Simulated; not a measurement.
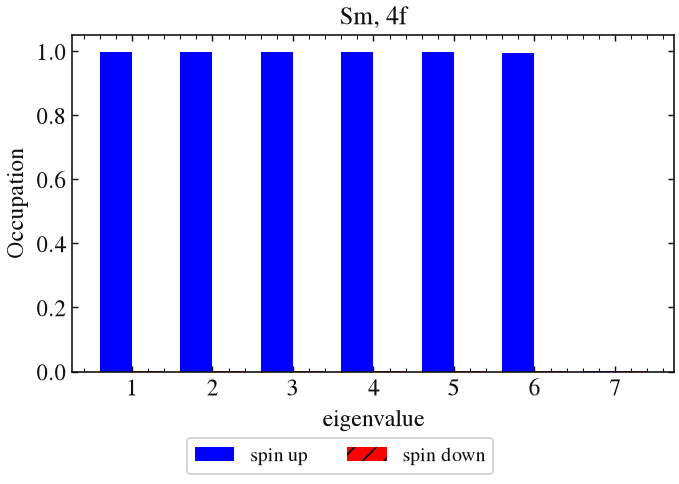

Describe the figure.

Eigenvalues of the local occupation matrix of the f shell (Löwdin-orthogonalised atomic projectors). System: SmSb, space group F-43m (No. 216), 2 atoms in the cell, zincblende type. Computed with an electronic-structure code: DFT PBE+U, scalar-relativistic, plane waves, PAW, Ueff = 6 eV on Sm f, spin-polarised, 8×8×8 k mesh, 420 eV cutoff, Gaussian smearing of 0.05 eV.

Counting eigenvalues over 0.6 as filled, Sm has 6 filled f states (f⁶), 6 up and 0 down; the eigenvalues sum to 6.0.

The run may have settled in a state above the lowest, so this need not be the ground state. The structure was built from a prototype or by substitution, so it need not be a known phase. Spin-orbit coupling is left out, which matters for Sm.

Cost: the run behind this (2 atoms in its input, 3 SCF iterations) took 71 s of wall time on 2 threads of Arm Neoverse V2, with a peak memory of 1.1 GiB. The host was shared, and the program was a development build.
